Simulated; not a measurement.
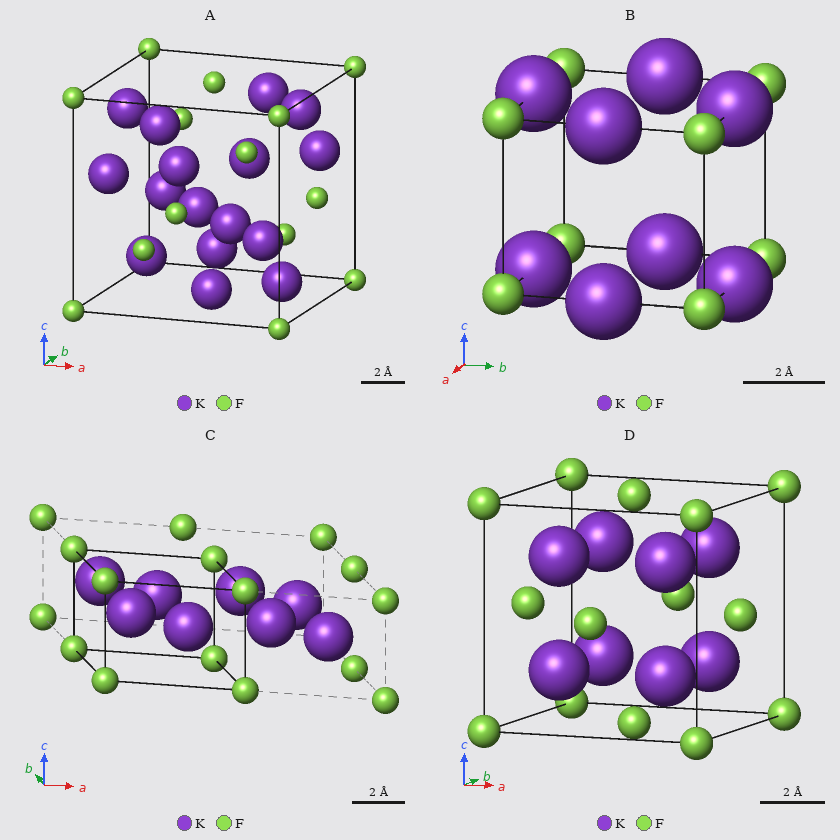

Four structures of K2F, each relaxed to rest (conventional cells in solid outline, small ones repeated, each panel with its own scale). Method: DFT PBE, scalar-relativistic, plane waves, PAW, without spin polarisation.

Question: What are the structures shown?

Answer: A: cubic Laves phase (C15, MgCu₂ type), Fd-3m; B: 3 atoms a cell on a primitive tetragonal lattice, P4/mmm; C: AlB₂ type, P6/mmm; D: antifluorite, Fm-3m.

Question: Which of these is lowest in energy, and how far above it do the others lie?

Answer: B, then D (+181 meV/atom), C (+689 meV/atom) and A (+851 meV/atom), energies at zero smearing.

Question: Collect the results in a table.

Answer:
| panel | structure | E − E(lowest) (meV/atom) | volume (Å³/atom) | gap (eV) |
| --- | --- | --- | --- | --- |
| B | P4/mmm | 0 | 41.3 | metal |
| D | Fm-3m | 181 | 31.3 | metal |
| C | P6/mmm | 689 | 36.5 | metal |
| A | Fd-3m | 851 | 45.9 | metal |

Some of these may be structure types tried for this composition rather than known phases, and the most stable form need not be among them. Gaps are taken on the k-mesh, the band path or extra points of each run.

Timing: 4 timed runs behind this (PBE cell relaxation; inputs of 3 to 6 atoms) took 11 to 49 s of wall time each, on one thread of Arm Neoverse V1 or Arm Neoverse V2. Launch command of the longest: `dft run input.yaml --threads 1 --pin off --max-ram 2048MiB --backend cpu --events-out ev --progress --plain --runs-dir out`. The hosts were shared, and the program was a development build.
